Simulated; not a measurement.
Band-structure calculation of SnO$_{2}$

System: SnO$_{2}$ (6 atoms in the cell).
Method: DFT, r2SCAN+rVV10, plane waves, PAW, no spin polarisation.

The structure was built on a prototype by a generator. The geometry comes from this level: r2scan-rvv10. Figures and captions count atoms from 1; the log counts them from 0 in places.

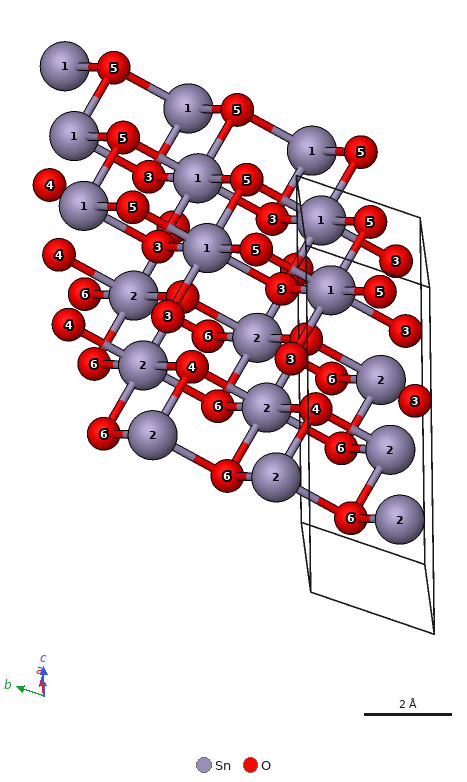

**Figure 1.** The structure (ball-and-stick view of the reduced cell, repeated 3 × 3 × 1, seen at an oblique angle; atoms are numbered from 1 in the order of the input).

## Summary

- outcome: converged
- space group (tolerance 0.01 Å): R-3m (166)
- electrons treated: 52
- free energy: −14346.3382 eV
- Fermi energy: 9.406 eV
- gap on the k-point mesh: 2.23 eV
- pressure: 0.01 GPa
- largest force (length of the vector): under 0.001 eV/Å
- hardware: 2 threads of Intel Xeon @ 2.50GHz (Skylake/Cascade Lake), 189 GiB of memory available, shared host
- wall time: 91 s (CPU time 2.9 min)
- peak memory: 1 GiB

## The input
```yaml
crystal:
  lattice:
    - [2.7824250815, -1.6065009053, 0.025519691]
    - [2.7824250815, 1.6065009053, 0.025519691]
    - [-1.9314187547, 0.0, 8.3212731504]
  atoms:
    - { symbol: Sn, position: [0.2500501834, 0.2500501834, 0.7499876472] }
    - { symbol: Sn, position: [0.7499498166, 0.7499498166, 0.2500123528] }
    - { symbol: O, position: [-0.1219440635, -0.1219440635, 0.6340049763] }
    - { symbol: O, position: [1.1219440635, 1.1219440635, 0.3659950237] }
    - { symbol: O, position: [0.6220443179, 0.6220443179, 0.8659719747] }
    - { symbol: O, position: [0.3779556821, 0.3779556821, 0.1340280253] }
kpoints:
  mp_grid: { grid: [10, 10, 10] }
  band_path:
    path:
      - [0.0, 0.0, 0.0]
      - [-0.3374573442, 0.3374573442, 0.0]
      - [-0.6625426558, -0.3374573442, 0.0]
      - [-0.5, -0.5, 0.0]
      - [-0.5, -0.5, 0.5]
      - [-0.6749149064, -0.3250850936, 0.5]
      - [-0.3250850936, 0.3250850936, 0.5]
      - [0.0, 0.0, 0.5]
      - [-0.5, 0.0, 0.5]
    npoints: 1
hamiltonian:
  xc: r2scan
  dispersion: rvv10
scf:
  occupations: { method: fermi_dirac, width: 0.03 }
  n_extra_bands: 5
output:
  forces: true
  stress: true
  eigenvalues: true
```

Run as:
```bash
dft run input.yaml --threads 2 --pin off --max-ram 2211MiB --backend cpu --events-out ev --progress --plain --runs-dir out
```

## Log
```
scf.n_extra_bands = 5 over 26 filled bands (N_el = 52.0): the run solves 31 bands
Engine: dft, x86_64-unknown-linux-gnu
Pseudopotentials: kind: paw
Pseudopotential: Sn, paw, valence charge 14, recommended cutoff 500 eV (meta_gga), Sn.paw
Pseudopotential: O, paw, valence charge 6, recommended cutoff 500 eV (meta_gga), O.paw
Functional definition: r2SCAN+rVV10
  parameter k0 = 0.174
  parameter k1 = 0.065
  parameter a1 = 4.9479
  exchange = r2scan_x(k0 = k0, k1 = k1, a1 = a1)
  correlation = r2scan_c + rvv10(11.95, 0.0093)
Crystal: 6 atoms, lattice volume = 74.550 Å³
Basis set: ecut = 500 eV, 1909 PW (Γ), exchange–correlation on 108×108×288 points (64 copies of the dense FFT grid, shifted against one another)
Bands: 31, of which v1, the nominal top of the filled ones, is band 26 counted from 1 (25 counted from 0)
Symmetry: 4 space group operations
Space group: C2/m (ITA 12), of the structure as read, at distance tolerance 4.2e-5 Å
k-points: 282 of 1000
Non-local potential: Sn, projectors of the file, l = 0: 2, l = 1: 2, l = 2: 2, l = 3: 2
Non-local potential: O, projectors of the file, l = 0: 2, l = 1: 2, l = 2: 1
PAW form: soft (Blöchl's): semilocal exchange-correlation on the pseudo side does not see the compensation charge
rVV10 density: all electrons in the spheres
PAW frozen core: Sn, regenerated for the run's functional (the file was generated under x = pbe(κ = 0.804, μ = 0.2195149727645171), c = pbe(β = 0.06672455060314922))
PAW frozen core: O, regenerated for the run's functional (the file was generated under x = pbe(κ = 0.804, μ = 0.2195149727645171), c = pbe(β = 0.06672455060314922))
PAW one-centre angular grid: Sn, 590 points (default); XC on 249 of its mesh's 2787 points in the sphere
PAW one-centre angular grid: O, 302 points (default); XC on 160 Gauss nodes
Initial density: superposition of atomic densities (neutral atoms: chi_scale 0, normalization atom), corrected by the library's trained network
Initial wavefunctions: pseudopotential atomic-orbital guess
Functional: x = r2scan, c = r2scan + rvv10(b = 11.95, C = 0.0093); τ floored in thin density (d = 2e-4 eV/Å³)
SCF iter   1: F=—  HF=-14346.211534 eV  |F-HF|=—  |Δ(HF+E_count)|=         —  Δρ=8.67e-3  dr2=3.36e-2  dr2_τ=2.42e-1  ethr=1.77e-3  ⟨swp⟩=6.6  Hψ=38951  notcnv=0
preconditioner: auto → Resta (q_TF=auto, 2.569 Å⁻¹)  ε∞=3.5  [insulator: Δε(μ)=2.257 eV  Ē_g=19.632 eV  σ=0.030 eV  W_gap=1.00  n_scr=24 (ndim 8)  ℏωp=31.0 eV  f_vac=0.060  D(μ)=0.00/eV (n_scr^D=0)  ε∞_Penn≈3.5]
SCF iter   2: F=—  HF=-14346.340096 eV  |F-HF|=—  |Δ(HF+E_count)|=   1.29e-1  Δρ=5.67e-3  dr2=1.55e-2  dr2_τ=4.62e-4  ethr=6.46e-5  ⟨swp⟩=3.0  Hψ=17537  notcnv=0  defer=282
SCF iter   3: F=—  HF=-14346.338940 eV  |F-HF|=—  |Δ(HF+E_count)|=   1.16e-3  Δρ=2.25e-3  dr2=3.57e-3  dr2_τ=1.88e-4  ethr=2.99e-5  ⟨swp⟩=2.1  Hψ=13411  notcnv=0  defer=282
SCF iter   4: F=—  HF=-14346.338158 eV  |F-HF|=—  |Δ(HF+E_count)|=   7.82e-4  Δρ=4.24e-4  dr2=4.50e-5  dr2_τ=3.58e-5  ethr=6.86e-6  ⟨swp⟩=2.0  Hψ=13577  notcnv=0  defer=282
SCF iter   5: F=—  HF=-14346.338178 eV  |F-HF|=—  |Δ(HF+E_count)|=   2.04e-5  Δρ=1.56e-4  dr2=1.15e-5  dr2_τ=7.28e-7  ethr=8.66e-8  ⟨swp⟩=2.0  Hψ=12750  notcnv=0  defer=282
SCF iter   6: F=—  HF=-14346.338183 eV  |F-HF|=—  |Δ(HF+E_count)|=   4.44e-6  Δρ=3.86e-5  dr2=7.15e-7  dr2_τ=7.64e-8  ethr=2.21e-8  ⟨swp⟩=2.9  Hψ=16439  notcnv=0  defer=282
SCF iter   7: F=-14346.338183 eV  HF=-14346.338183 eV  |F-HF|=2.89e-9  |Δ(HF+E_count)|=   3.10e-8  Δρ=6.93e-6  dr2=4.00e-8  dr2_τ=2.27e-9  ethr=1.92e-10  ⟨swp⟩=9.6  Hψ=41708  notcnv=0
SCF 1 converged in 7 iterations: F = -14346.338183 eV  dr2 = 4.00e-8
  greatest PAW one-centre occupation: 0.996 electrons in one spin orbital (limit 2), on the Sn atom at site 1 (counted from 0), in its partial waves of l = 2
NSCF: frozen V_eff on 9 k-points
SCF converged after 7 iterations
Free energy (F): -14346.338183 eV
Harris-Foulkes:  -14346.338183 eV  (|F-HF|=2.89e-9)
Internal energy: -14346.338183 eV  (E = F + TS)
E sigma→0 (E₀):  -14346.338183 eV
Fermi energy:    9.405797 eV
--- Per-component energies (eV) ---
  E_band       = -188.111388
  E_kinetic    = 1084.230798
  E_local      = -3139.079797  (includes V_loc(G=0)·N_el)
  E_nonlocal   = 130.323354
  E_hartree    = 1616.204199
  E_xc         = -1032.020146
  E_vxc        = -623.261155  (∫ρ·V_xc dr)
  E_paw        = -8982.615449  (= ΣΔE_a)
  E_vpaw       = -912.317414  (= ΣTr[D̂ρ^β])
  E_aug_tail   = 0.003011  (compensation charges beyond the density's cutoff)
  E_vtau       = 39.576202  (kinetic-family band-sum trace: ∫τ·v_τ [+ j·A + Jᵃ·Aᵃ] dr)
  E_ewald      = -4024.727029
  E_core_change = 1.342876  (= ΣΔE_core)
  E_smearing   = -0.000000  (= −TS)
  E_closure    = -0.000000  (closes the sum)
  Σ components = -14346.338183   (vs F -14346.338183, Δ=0.00e0)
--- Forces (eV/Å), atoms counted from 1 ---
  atom   1  Sn    -0.00015197    -0.00000000     0.00018389
  atom   2  Sn     0.00015197     0.00000000    -0.00018389
  atom   3  O     -0.00029501    -0.00000000     0.00009582
  atom   4  O      0.00029501     0.00000000    -0.00009582
  atom   5  O     -0.00026617     0.00000000     0.00003514
  atom   6  O      0.00026617    -0.00000000    -0.00003514
  max |Σ_I F_I| component: 5.42e-20 eV/Å
--- Stress (GPa, compression-positive) ---
        0.014704       0.000000       0.000065
        0.000000       0.014719       0.000000
        0.000058       0.000000       0.013509
  P = ⅓ Tr σ = 0.0143 GPa (0.143 kbar)
--- Band table (eV; the first three rows and the last of 282) ---
  k-point 0: bands = ["-12.7011", "-12.6926", "-12.3023", "-12.3023", "-12.3004", "-12.3004", "-12.0735", "-12.0735", "-12.0725", "-12.0725", "-11.0747", "-10.7085", "-9.5235", "-9.0530", "4.0154", "4.7581", "6.1358", "6.4379", "6.4379", "6.6889", "6.6889", "6.9297", "6.9297", "7.1170", "7.1170", "8.2436", "10.4755", "12.5670", "14.4460", "14.8278", "19.9632"]
  k-point 1: bands = ["-12.7008", "-12.6928", "-12.3023", "-12.3023", "-12.3004", "-12.3004", "-12.0734", "-12.0734", "-12.0725", "-12.0725", "-11.0679", "-10.7209", "-9.5085", "-9.0624", "4.0265", "4.7226", "6.1932", "6.4423", "6.4423", "6.6782", "6.6782", "6.9388", "6.9388", "7.1142", "7.1142", "8.1712", "10.5512", "12.5223", "14.4580", "14.8228", "19.9761"]
  k-point 2: bands = ["-12.7001", "-12.6932", "-12.3021", "-12.3021", "-12.3006", "-12.3006", "-12.0734", "-12.0734", "-12.0726", "-12.0726", "-11.0477", "-10.7555", "-9.4666", "-9.0901", "4.0595", "4.6320", "6.3490", "6.4553", "6.4553", "6.6507", "6.6507", "6.9618", "6.9618", "7.1057", "7.1057", "7.9800", "10.7517", "12.3932", "14.4925", "14.8063", "20.0140"]
  k-point 281: bands = ["-13.3490", "-13.3490", "-12.2341", "-12.2341", "-12.1904", "-12.1904", "-12.0383", "-12.0383", "-11.9450", "-11.9450", "-9.9687", "-9.9685", "-7.8078", "-7.8077", "1.5296", "1.5298", "3.4894", "3.4900", "4.7039", "4.7040", "6.6555", "6.6567", "7.4966", "7.4967", "7.6538", "7.6542", "14.2175", "14.2179", "16.4611", "16.4614", "19.4309"]
```

## File bands.tsv
```
# k_distance	band_0	band_1	band_2	band_3	band_4	band_5	band_6	band_7	band_8	band_9	band_10	band_11	band_12	band_13	band_14	band_15	band_16	band_17	band_18	band_19	band_20	band_21	band_22	band_23	band_24	band_25	band_26	band_27	band_28	band_29	band_30
# fermi_ev = 9.405797
# lock_threshold_ev = 1e-6
# [0, 0, 0] at k_distance = 0.000000
# [-0.3374573442, 0.3374573442, 0] at k_distance = 1.319829
# [-0.6625426558, -0.3374573442, 0] at k_distance = 2.663635
# [-0.5, -0.5, 0] at k_distance = 3.299356
# [-0.5, -0.5, 0.5] at k_distance = 3.676107
# [-0.6749149064, -0.3250850936, 0.5] at k_distance = 4.360217
# [-0.3250850936, 0.3250850936, 0.5] at k_distance = 5.657431
# [0, 0, 0.5] at k_distance = 6.928872
# [-0.5, 0, 0.5] at k_distance = 8.064872
# levels_relative_to = fermi_ev
# free_energy_ev = -14346.338183
# largest_residual_norms_ev = 1.119e-4 1.093e-4 9.200e-4 9.478e-4 6.640e-4 8.250e-4 7.890e-4 8.159e-4 7.642e-4 7.707e-4 3.855e-4 4.691e-4 3.981e-4 5.106e-4 1.600e-3 2.448e-3 1.972e-3 2.119e-3 2.309e-3 2.318e-3 1.497e-3 1.246e-3 1.483e-3 1.757e-3 2.063e-3 1.774e-3 1.163e-3 1.008e-3 2.804e-3 2.813e-3 6.498e-3
0.000000	-22.106856	-22.098390	-21.708115	-21.708114	-21.706177	-21.706177	-21.479259	-21.479259	-21.478319	-21.478319	-20.480533	-20.114274	-18.929250	-18.458752	-5.390372	-4.647716	-3.269959	-2.967894	-2.967885	-2.716887	-2.716882	-2.476101	-2.476099	-2.288757	-2.288754	-1.162238	1.069725	3.161163	5.040169	5.422039	10.557379
1.319829	-22.339043	-22.338363	-22.305023	-22.304497	-21.511522	-21.509361	-21.504544	-21.502233	-21.478134	-21.477937	-18.028466	-18.025853	-17.952209	-17.946747	-8.062142	-8.039856	-5.493937	-5.447213	-5.230120	-5.066829	-4.209938	-4.063381	-1.842818	-1.775291	-1.637080	-1.548754	5.795478	5.802595	9.238089	9.276787	9.927626
2.663635	-22.339043	-22.338363	-22.305023	-22.304497	-21.511522	-21.509361	-21.504544	-21.502233	-21.478134	-21.477937	-18.028466	-18.025853	-17.952209	-17.946747	-8.062142	-8.039856	-5.493937	-5.447213	-5.230120	-5.066829	-4.209938	-4.063381	-1.842818	-1.775291	-1.637080	-1.548754	5.795478	5.802595	9.238089	9.276787	9.927626
3.299356	-22.760741	-22.749304	-21.641156	-21.638768	-21.598779	-21.593633	-21.444733	-21.441826	-21.350838	-21.350800	-19.424227	-19.322928	-17.310092	-17.118450	-8.143216	-7.550553	-6.212085	-5.593506	-4.857909	-4.518957	-3.199540	-2.369647	-2.269015	-2.157330	-1.686260	-1.196147	4.486048	5.155268	6.478475	7.621398	9.642676
3.676107	-22.754821	-22.754783	-21.639938	-21.639934	-21.596210	-21.596206	-21.444062	-21.444054	-21.350820	-21.350819	-19.374480	-19.374303	-17.213601	-17.213499	-7.876173	-7.876034	-5.916433	-5.915763	-4.701881	-4.701756	-2.750311	-2.749065	-1.909189	-1.909074	-1.751998	-1.751560	4.811692	4.812147	7.055322	7.055649	10.025072
4.360217	-22.353879	-22.353858	-22.288566	-22.288531	-21.513365	-21.513364	-21.501916	-21.501916	-21.476576	-21.476574	-18.067213	-18.067095	-17.912353	-17.912180	-8.049161	-8.048994	-5.456855	-5.456511	-5.178287	-5.177967	-4.115223	-4.114917	-1.800977	-1.800220	-1.603075	-1.602645	5.795365	5.795589	9.232031	9.232468	10.020542
5.657431	-22.353879	-22.353858	-22.288566	-22.288531	-21.513365	-21.513364	-21.501916	-21.501916	-21.476576	-21.476574	-18.067213	-18.067095	-17.912353	-17.912180	-8.049161	-8.048994	-5.456855	-5.456511	-5.178287	-5.177967	-4.115223	-4.114917	-1.800977	-1.800220	-1.603075	-1.602645	5.795365	5.795589	9.232031	9.232468	10.020538
6.928872	-22.102169	-22.102169	-21.707141	-21.707140	-21.707139	-21.707139	-21.478795	-21.478795	-21.478794	-21.478793	-20.324806	-20.324626	-18.667190	-18.667003	-5.120845	-5.120738	-2.867819	-2.867673	-2.867606	-2.867476	-2.357380	-2.357314	-2.357126	-2.357058	-2.278907	-2.278615	2.237696	2.238036	5.265777	5.266005	10.834702
8.064872	-22.760741	-22.749304	-21.641155	-21.638768	-21.598780	-21.593634	-21.444734	-21.441826	-21.350838	-21.350800	-19.424226	-19.322924	-17.310096	-17.118451	-8.143210	-7.550545	-6.212083	-5.593512	-4.857913	-4.518960	-3.199529	-2.369652	-2.269019	-2.157332	-1.686261	-1.196142	4.486043	5.155260	6.478470	7.621400	9.642673
```

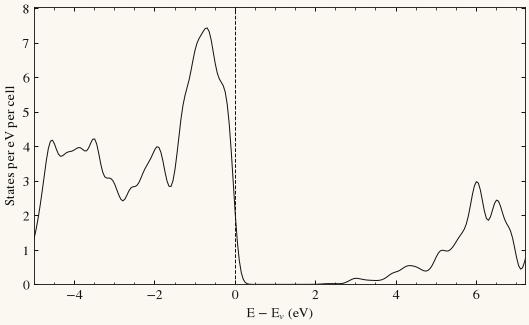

**Figure 2.** Density of states (the curve is built from the levels of the k mesh with Gaussians 0.3 eV wide, which also blur the band edges), with energies from the valence-band top. There is a gap of 2.23 eV on the k-point mesh. Small ripples come from the finite k-point mesh.
